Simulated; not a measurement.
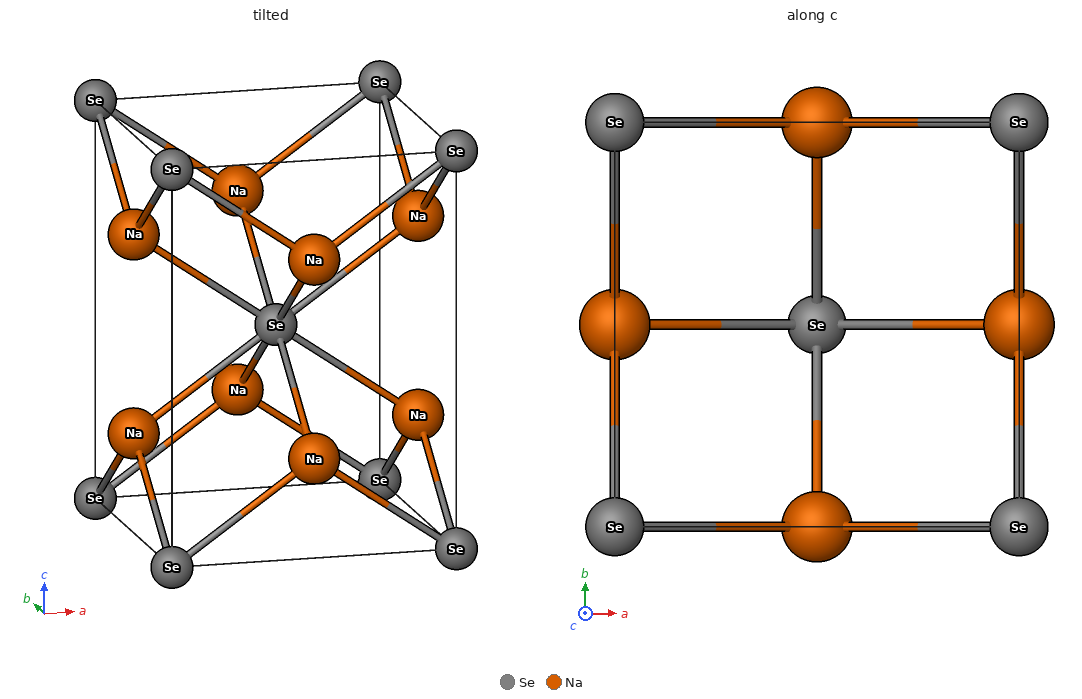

The crystal in a ball-and-stick representation, seen slightly off an axis and along the c axis. Lines trace the edges of the conventional unit cell.

Na2Se, space group I4/mmm (No. 139), a = 4.796 Å, b = 4.796 Å, c = 6.677 Å, α = 90.00°, β = 90.00°, γ = 90.00°. Origin of the cell: a structure type filled with these elements by a generator (whether the compound takes this form wasn't checked). The cell was then strained or its atoms displaced on purpose. It went into a calculation with the program.

This one geometry was computed with an electronic-structure code (DFT, plane waves, PAW) at three levels of theory: PBE, r2SCAN and HSE06. It was relaxed with r2SCAN and then strained.

Q: How does the band gap change with the level of theory?

A: PBE: a gap of 2.12 eV, direct; r2SCAN: a gap of 2.69 eV, direct; HSE06: a gap of 3.03 eV, direct.

Q: Collect the results in a table.

A:
| level | cutoff (eV) | k-mesh of the run's cell | gap (eV) | pressure (GPa) |
| --- | --- | --- | --- | --- |
| PBE | 420 | 6×6×6 | 2.12 | 1.2 |
| r2SCAN | 500 | 6×6×6 | 2.69 | 0.4 |
| HSE06 | 420 | 4×4×4 | 3.03 | 0.7 |

Gaps are taken on the k-mesh, the band path or extra points of each run.

Wall times with 3 atoms in the input: PBE single point, 1.2 s; r2SCAN single point, 2.7 s; HSE06 single point, 21 s. They ran on 4 threads (processor not recorded). Each time covers all that its run computed. The program was a development build.
